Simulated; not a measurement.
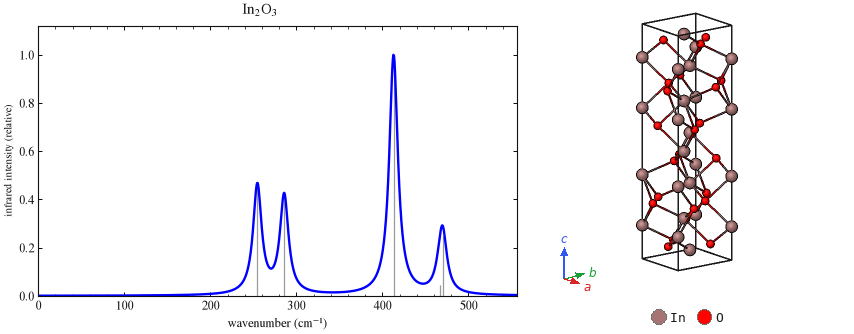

Plotted: infrared spectrum of the zone-centre phonons for In₂O₃, space group R-3c (No. 167) (cell built by us, not taken from a database). Lines are broadened by Lorentzians of 12 cm⁻¹ full width; the spectrum is scaled to its strongest line. These are zero-field (TO) frequencies; inactive modes don't show. The conventional cell is drawn beside the plot.

The given structure:
```cif
data_structure
_symmetry_space_group_name_H-M 'P 1'
_symmetry_Int_Tables_number 1
_cell_length_a 5.7973
_cell_length_b 5.7973
_cell_length_c 5.7973
_cell_angle_alpha 56.776
_cell_angle_beta 56.776
_cell_angle_gamma 56.776
_cell_volume 127.52
loop_
_atom_site_label
_atom_site_type_symbol
_atom_site_fract_x
_atom_site_fract_y
_atom_site_fract_z
_atom_site_occupancy
In1 In 0.14255 0.14255 0.14255 1
In2 In 0.35745 0.35745 0.35745 1
In3 In 0.64255 0.64255 0.64255 1
In4 In 0.85745 0.85745 0.85745 1
O1 O 0.95413 0.54587 0.25000 1
O2 O 0.45413 0.75000 0.04587 1
O3 O 0.54587 0.25000 0.95413 1
O4 O 0.25000 0.95413 0.54587 1
O5 O 0.75000 0.04587 0.45413 1
O6 O 0.04587 0.45413 0.75000 1
```

Method: perturbation theory at the zone centre of a relaxed insulator, optical modes (intensities summed over a level), dielectric tensors and Born charges, a negative frequency is imaginary, spin-unpolarised plane waves. Level: PBEsol.

```csv
setting,value
periodic directions,3
potentials,PAW
wave cutoff,420 eV
k mesh,4×4×4
```

**Which are the strongest infrared lines?**

The strongest infrared line is at 413.0 cm⁻¹, followed by 254.7 (45 % of it), 285.9 (41 % of it) and 470.0 (25 % of it).

Note: empty bands loosely converged; field response not settled on the k mesh; reference bands not vouched for.

The PBEsol phonon run behind this took 83 s of wall time on one NVIDIA H100 GPU, with 2 threads of AMD EPYC 7R13 (Zen 3). The host was shared with other jobs. The program was a development build.
